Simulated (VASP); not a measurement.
# SiC: a changed input and its effect

System: SiC (P1, 2 atoms in the cell).
Method of the first run: DFT, PBE, plane waves, PAW (VASP 6.6.1).

The structure was built on a prototype by a generator. 

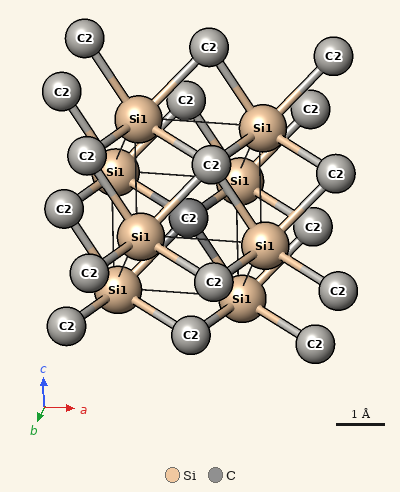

**Figure 1.** The structure (ball-and-stick view of the cell of the calculation, seen at an oblique angle; neighbours outside the cell are drawn fainter; atoms are numbered from 1 in the order of the input). Near neighbours in the crystal (not all of them lie inside the picture): Si has 4 C at 2.11 to 2.18 Å; C has 4 Si at 2.11 to 2.18 Å.

### INCAR, the first run
```
ENCUT = 520.000000
SIGMA = 0.020000
EDIFF = 1.00e-07
GGA = PE
PREC = Accurate
IBRION = -1
ISIF = 2
ISMEAR = -1
NBANDS = 11
NELM = 120
NSW = 0
LASPH = .TRUE.
LCHARG = .FALSE.
LWAVE = .FALSE.
LREAL = .FALSE.
```

### KPOINTS, the first run
```
KPOINTS created by Atomic Simulation Environment
0
Gamma
8 8 8
0 0 0
```

### POSCAR, the first run
```
Si C
 1.0000000000000000
     2.6453000000000002   -0.0112000000000000   -0.0252000000000000
    -0.0112000000000000    2.6480999999999999   -0.0266000000000000
    -0.0252000000000000   -0.0266000000000000    2.6901999999999999
 Si  C
   1   1
Cartesian
  0.0344223600000000  2.5549495300000000  2.5885511200000000
  1.3933334799999999  1.5731613099999999  1.1948793600000001
```

Command:
```bash
mpirun -np 1 vasp_std
```

Hardware: 1 CPU thread, shared host.

### OSZICAR and lines of OUTCAR (the first run)
```
N       E                     dE             d eps       ncg     rms          rms(c)
DAV:   1     0.496219030602E+01    0.49622E+01   -0.39513E+03  5904   0.621E+02
DAV:   2    -0.112475581001E+02   -0.16210E+02   -0.15462E+02  7384   0.101E+02
DAV:   3    -0.117611999895E+02   -0.51364E+00   -0.50640E+00  7245   0.142E+01
DAV:   4    -0.117625515913E+02   -0.13516E-02   -0.13513E-02  6387   0.889E-01
DAV:   5    -0.117625549041E+02   -0.33128E-05   -0.33120E-05  7087   0.425E-02    0.560E+00
DAV:   6    -0.111498266014E+02    0.61273E+00   -0.28449E+00  6267   0.690E+00    0.245E+00
DAV:   7    -0.111446594614E+02    0.51671E-02   -0.76706E-02  6842   0.187E+00    0.123E+00
DAV:   8    -0.111408533825E+02    0.38061E-02   -0.88167E-03  6379   0.587E-01    0.191E-01
DAV:   9    -0.111406836558E+02    0.16973E-03   -0.90033E-04  7687   0.160E-01    0.641E-02
DAV:  10    -0.111406792711E+02    0.43847E-05   -0.79471E-05  6628   0.549E-02    0.269E-02
DAV:  11    -0.111406801065E+02   -0.83539E-06   -0.13822E-05  6750   0.198E-02    0.768E-03
DAV:  12    -0.111406798971E+02    0.20938E-06   -0.11924E-06  6760   0.587E-03    0.919E-04
DAV:  13    -0.111406798487E+02    0.48404E-07   -0.43199E-08  3529   0.142E-03
   1 F= -.11140680E+02 E0= -.11140189E+02  d E =-.982291E-03
[... from OUTCAR:]
   NELECT =       8.0000    total number of electrons
 E-fermi :  10.7259
  free  energy   TOTEN  =       -11.1406798487 eV
  energy  without entropy=      -11.1396975576  energy(sigma->0) =      -11.14018870
```

For the second run the input was changed thus:
```diff
-EDIFF = 1.00e-07
-NELM = 120
+IVDW = 12
+EDIFF = 1e-08
+NELM = 57
```

How does the second run compare with the first run?

The total energies belong to different models, so their difference says nothing on which is more stable or more accurate. The pressure goes from 0.36 to −5.35 GPa. The dispersion correction adds attraction between all atoms, which pulls the cell inwards and lowers the pressure. The SCF takes 15 iterations against 13.

### OSZICAR and lines of OUTCAR (the second run)
```
N       E                     dE             d eps       ncg     rms          rms(c)
DAV:   1     0.496219030602E+01    0.49622E+01   -0.39513E+03  5904   0.621E+02
DAV:   2    -0.112475581001E+02   -0.16210E+02   -0.15462E+02  7384   0.101E+02
DAV:   3    -0.117611999895E+02   -0.51364E+00   -0.50640E+00  7245   0.142E+01
DAV:   4    -0.117625515913E+02   -0.13516E-02   -0.13513E-02  6387   0.889E-01
DAV:   5    -0.117625549041E+02   -0.33128E-05   -0.33120E-05  7087   0.425E-02    0.560E+00
DAV:   6    -0.111498266014E+02    0.61273E+00   -0.28449E+00  6267   0.690E+00    0.245E+00
DAV:   7    -0.111446594614E+02    0.51671E-02   -0.76706E-02  6842   0.187E+00    0.123E+00
DAV:   8    -0.111408533825E+02    0.38061E-02   -0.88167E-03  6379   0.587E-01    0.191E-01
DAV:   9    -0.111406836558E+02    0.16973E-03   -0.90033E-04  7687   0.160E-01    0.641E-02
DAV:  10    -0.111406792711E+02    0.43847E-05   -0.79471E-05  6628   0.549E-02    0.269E-02
DAV:  11    -0.111406801065E+02   -0.83539E-06   -0.13822E-05  6750   0.198E-02    0.768E-03
DAV:  12    -0.111406798971E+02    0.20938E-06   -0.11924E-06  6793   0.587E-03    0.919E-04
DAV:  13    -0.111406798480E+02    0.49081E-07   -0.44692E-08  6820   0.142E-03    0.397E-04
DAV:  14    -0.111406798233E+02    0.24738E-07   -0.41723E-09  3526   0.336E-04    0.449E-05
DAV:  15    -0.111406798235E+02   -0.23516E-09   -0.23589E-10  3310   0.111E-04
   1 F= -.11797498E+02 E0= -.11797007E+02  d E =-.982153E-03
[... from OUTCAR:]
   NELECT =       8.0000    total number of electrons
 E-fermi :  10.7258
  external pressure =      -53.54 kB  Pullay stress =        0.00 kB
  free  energy   TOTEN  =       -11.7974976712 eV
  energy  without entropy=      -11.7965155181  energy(sigma->0) =      -11.79700659
```

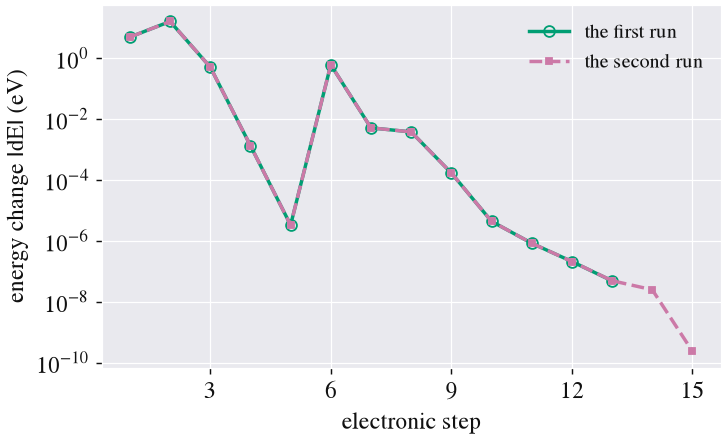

**Figure 2.** Convergence of the two runs: energy change |dE| against the electronic step. The first run takes 13 steps in all, and the second run takes 15.

### The two runs side by side

| quantity | the first run | the second run |
| --- | --- | --- |
| outcome | converged | converged |
| free energy per atom (eV) | −5.5703 | −5.8987 |
| energy per atom, smearing taken to zero (eV) | −5.5701 | −5.8985 |
| gap on the mesh (eV) | 0.00 | 0.00 |
| pressure (GPa) | 0.36 | −5.35 |
| largest force (eV/Å) | 1.274 | 1.279 |
| SCF iterations | 13 | 15 |
| irreducible k-points | 260 | 260 |

Of two timed runs behind this (inputs of 2 atoms), the shorter took 14 s of wall time and the longer 15 s, on one MPI rank of Intel Xeon 6975P-C. Of these: PBE single point, 14 s. The machines were shared with other jobs, which can slow a run.
